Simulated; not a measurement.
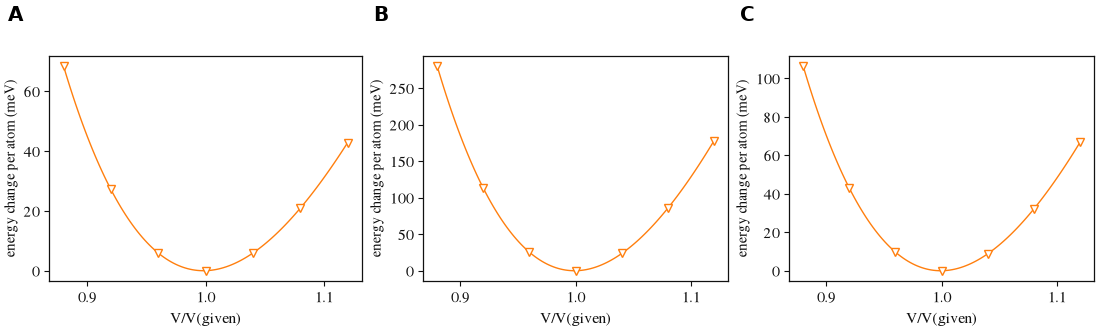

Each panel shows the energy change per atom against V/V(given) for one of these solids: Cd, Fm-3m (No. 225), 21.8 Å³/atom; Cu, P6_3/mmc (No. 194), 11.5 Å³/atom; Ir, Im-3m (No. 229), 14.7 Å³/atom.

Calculation: plane-wave DFT, scalar-relativistic PAW made under PBE with cores redone for the functional, no dispersion; the given relaxed cell is scaled uniformly, energy at zero smearing counts from the unscaled cell, pressure at the given Fermi-Dirac smearing is positive in compression. Level: r2SCAN, no spin polarisation.

Question: Which panel belongs to which solid?

Answer: A is Cd (energy change per atom from 0.00 meV to 68.44 meV, V0 21.72 Å³/atom, B0 54.7 GPa); B is Ir (energy change per atom from 0 meV to 280 meV, V0 14.71 Å³/atom, B0 333 GPa); C is Cu (energy change per atom from 0 meV to 106 meV, V0 11.45 Å³/atom, B0 161 GPa).

Cost: 21 timed runs behind this (r2SCAN equation of state) needed 5 to 18 s of wall time each (median 7.4 s), on one thread of Intel Xeon Platinum 8259CL (Skylake/Cascade Lake). The hosts were shared with other jobs. The program was a development build.
